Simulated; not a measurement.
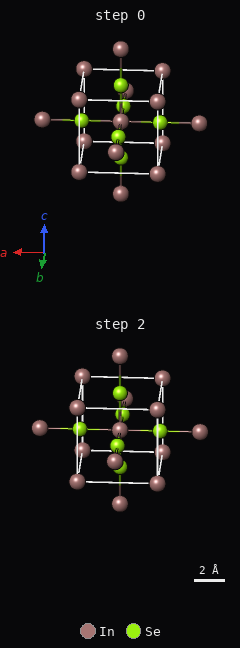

The structure of a crystal of In2Se3 (a generated structure, set up in Pm-3m) (coarse preliminary run) before (top) and after (bottom) a relaxation, at one scale.

The picture is a ball-and-stick view of the cell of the calculation, seen from a free direction.

Theory: DFT PBE, scalar-relativistic, plane waves, PAW. Settings: plane-wave cutoff 420 eV; k-point mesh 4 × 4 × 4; occupations gaussian; smearing width 0.1 eV; no spin polarisation; cell and atoms relaxed; force threshold 0.04 eV/Å; at most 70 steps.

> What changed between the two?

The energy falls by 15.6 meV per atom in 1 accepted move (2 points after the start). All forces vanish by symmetry, so only the cell relaxes. The pressure goes from 2.63 to 0.19 GPa. The SCF was repeated once at an unchanged geometry on a basis and grid sized afresh for the cell, which shifted the energy by 0.3 meV per atom at most. No atom moves by more than 0.005 Å relative to the cell. The volume changes by +6.4 %, with a = b = c 5.248 → 5.357 Å (+2.1 %). Near-neighbour distances that change, for instance: In–Se 2.624 → 2.679 Å. The space group stays Pm-3m (No. 221).

Cost: a run of the PBE cell relaxation behind this (5 atoms in its input) took 8.2 s of wall time on one thread of AMD EPYC 7R13 (Zen 3), with a peak memory of 0.47 GiB. Launch command: `dft run input.yaml --threads 1 --pin off --max-ram 2560MiB --backend cpu --events-out ev --progress --plain --runs-dir out`. The host was shared with other jobs. The program was a development build.
